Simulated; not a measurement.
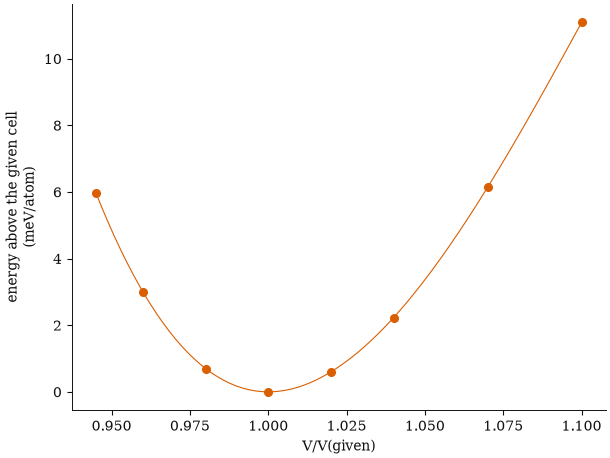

The figure shows the energy above the given cell against V/V(given).

Computed with an electronic-structure code: plane-wave density functional theory, PAW datasets, Gaussian smearing 0.05 eV: equation of state, the given cell scaled in volume with shape and atoms relaxed at each volume (as far as symmetry leaves them free). Level: PBE, no spin polarisation.

Q: For which of these solids was it computed?
A. YbSn, P4/mmm (No. 123), 27.0 Å³/atom
B. HfO₂, P-3m1 (No. 164), 17.1 Å³/atom
C. PbSe, P4/nmm (No. 129), 30.2 Å³/atom

A: C, PbSe: energy above the given cell from 0.00 meV/atom to 11.09 meV/atom. The others give: YbSn, energy above the given cell from 0.00 meV/atom to 29.81 meV/atom; HfO₂, energy above the given cell from −0.02 meV/atom to 0.76 meV/atom.

For HfO₂, limits of the calculation: no dispersion term, layers or molecules are underbound; no fit given, since scatter or the place of the minimum failed its tests.

For PbSe, limits of the calculation: no fit given, since scatter or the place of the minimum failed its tests; the elastic constants find this structure unstable.

Wall-clock times with 2 to 4 atoms in the input, where recorded: PBE fixed-volume relaxation (21 runs), 2.5 to 39 s each; PBE single point (3 runs), 7 to 42 s each. They ran on 2 threads of AMD EPYC 9R45 (Zen 5) or Arm Neoverse V2. The times give a sense of scale, and aren't a controlled comparison. The hosts were shared, so the times are rough. The program was a development build.
